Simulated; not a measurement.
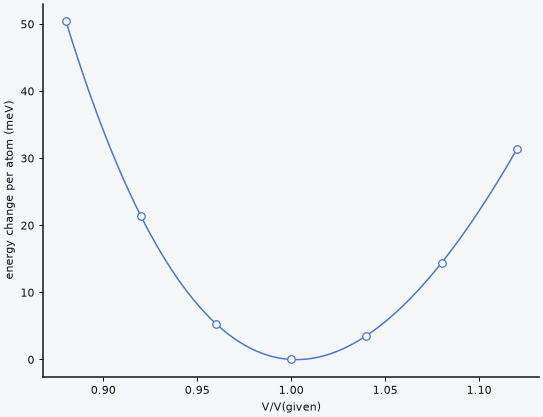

The picture above shows the energy change per atom against V/V(given).

Computed with an electronic-structure code: plane-wave DFT, scalar-relativistic PAW made under PBE with cores redone for the functional, no dispersion; the given relaxed cell is scaled uniformly, energy at zero smearing counts from the unscaled cell, pressure at the given Fermi-Dirac smearing is positive in compression. Level: r2SCAN, no spin polarisation.

Q: For which of these solids was it computed?
A. Ba, P6_3/mmc (No. 194), 66.9 Å³/atom
B. Pb, P6_3/mmc (No. 194), 31.0 Å³/atom
C. Mg, Fm-3m (No. 225), 22.7 Å³/atom

A: C, Mg: energy change per atom from 0.00 meV to 50.50 meV, V0 22.77 Å³/atom, B0 38.5 GPa. The others give: Pb, energy change per atom from 0.00 meV to 79.52 meV, V0 31.05 Å³/atom, B0 44.7 GPa; Ba, energy change per atom from 0.00 meV to 26.16 meV, V0 66.83 Å³/atom, B0 7.7 GPa.

Cost: 21 timed runs behind this (r2SCAN equation of state) took 3.2 to 51 s of wall time each (median 34 s), on one thread of Intel Xeon Platinum 8259CL (Skylake/Cascade Lake). The hosts were shared with other jobs. The program was a development build.
